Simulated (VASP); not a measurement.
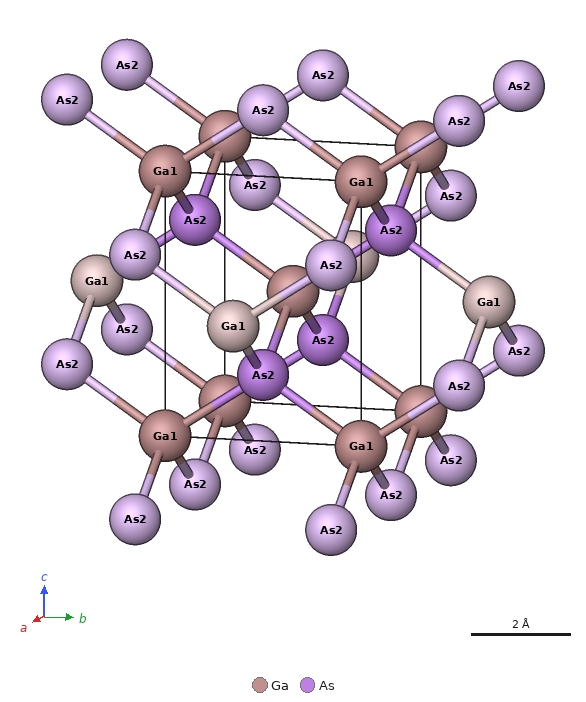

Fig. 1: The structure (ball-and-stick view of the cell 2 times as large as that of the calculation, set on its symmetry axes, seen slightly off an axis; neighbours outside the cell are drawn fainter; atoms are numbered from 1 in the order of the input).

## What a change does: single-point calculation on GaAs

System: GaAs (I-4m2, 2 atoms in the cell).
Method of run 1: DFT, plane waves, PAW, settings varied from a PBE run (VASP 6.6.1).

The structure was built on a prototype by a generator. The geometry comes from this level: r2SCAN (a point of a series of strains). 

### INCAR, run 1
```
ENCUT = 520.000000
SIGMA = 0.020000
EDIFF = 1.00e-07
GGA = PE
PREC = Accurate
IBRION = -1
ISIF = 2
ISMEAR = -1
NBANDS = 16
NELM = 120
NSW = 0
LASPH = .TRUE.
LCHARG = .FALSE.
LWAVE = .FALSE.
LREAL = .FALSE.
AMIX = 0.1
```

### KPOINTS, run 1
```
KPOINTS created by Atomic Simulation Environment
0
Gamma
8 8 8
0 0 0
```

### POSCAR, run 1
```
Ga As
 1.0000000000000000
     0.0000000000000000    2.9464084992999999    2.7338352897000000
     2.9464084992999999    0.0000000000000000    2.7338352897000000
     2.9464084992999999    2.9464084992999999    0.0000000000000000
 Ga  As
   1   1
Cartesian
  0.0000000000000000  0.0000000000000000  0.0000000000000000
  1.4732042496500000  1.4732042496500000  1.3669176448499998
```

Launched with:
```bash
mpirun -np 1 vasp_std
```

Hardware: 1 CPU thread, shared host.

### OSZICAR and lines of OUTCAR (run 1)
```
N       E                     dE             d eps       ncg     rms          rms(c)
DAV:   1     0.808166183643E+02    0.80817E+02   -0.89536E+03  1960   0.153E+03
DAV:   2    -0.205975324274E+01   -0.82876E+02   -0.79315E+02  2128   0.298E+02
DAV:   3    -0.829840304789E+01   -0.62386E+01   -0.62181E+01  2360   0.648E+01
DAV:   4    -0.839327448158E+01   -0.94871E-01   -0.94862E-01  2288   0.891E+00
DAV:   5    -0.839465057012E+01   -0.13761E-02   -0.13761E-02  2448   0.950E-01    0.275E+00
DAV:   6    -0.833838879155E+01    0.56262E-01   -0.19902E-02  2816   0.219E+00    0.244E+00
DAV:   7    -0.824809211278E+01    0.90297E-01   -0.35081E-01  2808   0.840E+00    0.120E+00
DAV:   8    -0.824233078076E+01    0.57613E-02   -0.50027E-02  2640   0.336E+00    0.259E-01
DAV:   9    -0.824286325615E+01   -0.53248E-03   -0.38335E-03  2288   0.525E-01    0.114E-01
DAV:  10    -0.824250355929E+01    0.35970E-03   -0.89294E-04  2464   0.556E-01    0.742E-02
DAV:  11    -0.824252378806E+01   -0.20229E-04   -0.47403E-04  2328   0.177E-01    0.461E-02
DAV:  12    -0.824252811589E+01   -0.43278E-05   -0.51764E-05  2288   0.544E-02    0.337E-02
DAV:  13    -0.824253232976E+01   -0.42139E-05   -0.13684E-05  2440   0.572E-02    0.139E-02
DAV:  14    -0.824253245490E+01   -0.12514E-06   -0.98454E-07  2392   0.749E-03    0.937E-03
DAV:  15    -0.824253188167E+01    0.57323E-06   -0.51619E-07  2288   0.940E-03    0.213E-03
DAV:  16    -0.824253169513E+01    0.18655E-06   -0.55337E-08  1608   0.138E-03    0.401E-04
DAV:  17    -0.824253167909E+01    0.16035E-07   -0.61268E-09  1096   0.637E-04
   1 F= -.82425317E+01 E0= -.82425178E+01  d E =-.276952E-04
[... from OUTCAR:]
   NELECT =      18.0000    total number of electrons
 E-fermi :   3.6610
  free  energy   TOTEN  =        -8.2425316791 eV
  energy  without entropy=       -8.2425039838  energy(sigma->0) =       -8.24251783
```

The input of run 2 differs as follows (lines with − go, lines with + come):
```diff
-NELM = 120
-LREAL = .FALSE.
-AMIX = 0.1
+IVDW = 10
+LREAL = Auto
+NELM = 94
```

How does run 2 compare with run 1?

The total energies belong to different models, so their difference says nothing on which is more stable or more accurate. The pressure goes from 0.08 to −3.62 GPa. The dispersion correction adds attraction between all atoms, which pulls the cell inwards and lowers the pressure. The SCF takes 14 iterations against 17.

### OSZICAR and lines of OUTCAR (run 2)
```
N       E                     dE             d eps       ncg     rms          rms(c)
DAV:   1     0.808162908525E+02    0.80816E+02   -0.89535E+03  1960   0.153E+03
DAV:   2    -0.206065063157E+01   -0.82877E+02   -0.79316E+02  2128   0.298E+02
DAV:   3    -0.829934956615E+01   -0.62387E+01   -0.62182E+01  2360   0.648E+01
DAV:   4    -0.839422047233E+01   -0.94871E-01   -0.94861E-01  2288   0.891E+00
DAV:   5    -0.839559656549E+01   -0.13761E-02   -0.13761E-02  2448   0.950E-01    0.275E+00
DAV:   6    -0.825901735123E+01    0.13658E+00   -0.21756E-01  2856   0.755E+00    0.165E+00
DAV:   7    -0.824217078739E+01    0.16847E-01   -0.57091E-02  2280   0.166E+00    0.560E-01
DAV:   8    -0.824295287514E+01   -0.78209E-03   -0.95526E-03  2344   0.106E+00    0.947E-02
DAV:   9    -0.824334382588E+01   -0.39095E-03   -0.89839E-04  2344   0.353E-01    0.514E-02
DAV:  10    -0.824341028937E+01   -0.66463E-04   -0.66680E-05  2600   0.776E-02    0.279E-02
DAV:  11    -0.824346114129E+01   -0.50852E-04   -0.73271E-05  2144   0.623E-02    0.337E-03
DAV:  12    -0.824346144733E+01   -0.30604E-06   -0.11215E-06  2464   0.139E-02    0.153E-03
DAV:  13    -0.824346182911E+01   -0.38178E-06   -0.51097E-07  2312   0.518E-03    0.615E-04
DAV:  14    -0.824346182565E+01    0.34547E-08   -0.88846E-09  1832   0.927E-04
   1 F= -.88544209E+01 E0= -.88544071E+01  d E =-.275314E-04
[... from OUTCAR:]
   NELECT =      18.0000    total number of electrons
 E-fermi :   3.6609
  external pressure =      -36.22 kB  Pullay stress =        0.00 kB
  free  energy   TOTEN  =        -8.8544208833 eV
  energy  without entropy=       -8.8543933519  energy(sigma->0) =       -8.85440712
```

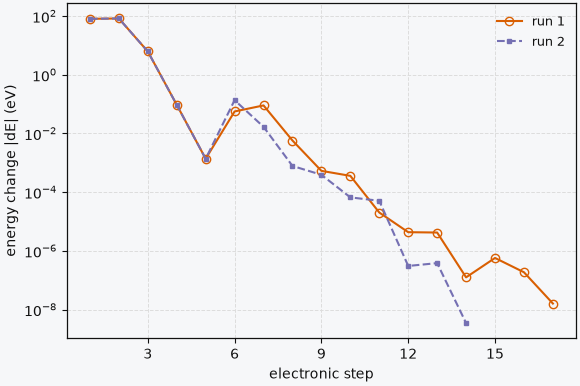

Fig. 2: Convergence of the two runs: energy change |dE| against the electronic step. Run 1 takes 17 steps in all, and run 2 takes 14.

### The two runs side by side

| quantity | run 1 | run 2 |
| --- | --- | --- |
| outcome | converged | converged |
| free energy per atom (eV) | −4.1213 | −4.4272 |
| gap on the mesh (eV) | 0.12 | 0.12 |
| pressure (GPa) | 0.08 | −3.62 |
| largest force (eV/Å) | 0.000 | 0.000 |
| SCF iterations | 17 | 14 |
| irreducible k-points | 59 | 59 |

Run times: of two timed runs behind this (inputs of 2 atoms), the shorter took 45 s of wall time and the longer 58 s, on one MPI rank of Intel Xeon Platinum 8488C. The machines were shared, so the times are rough.
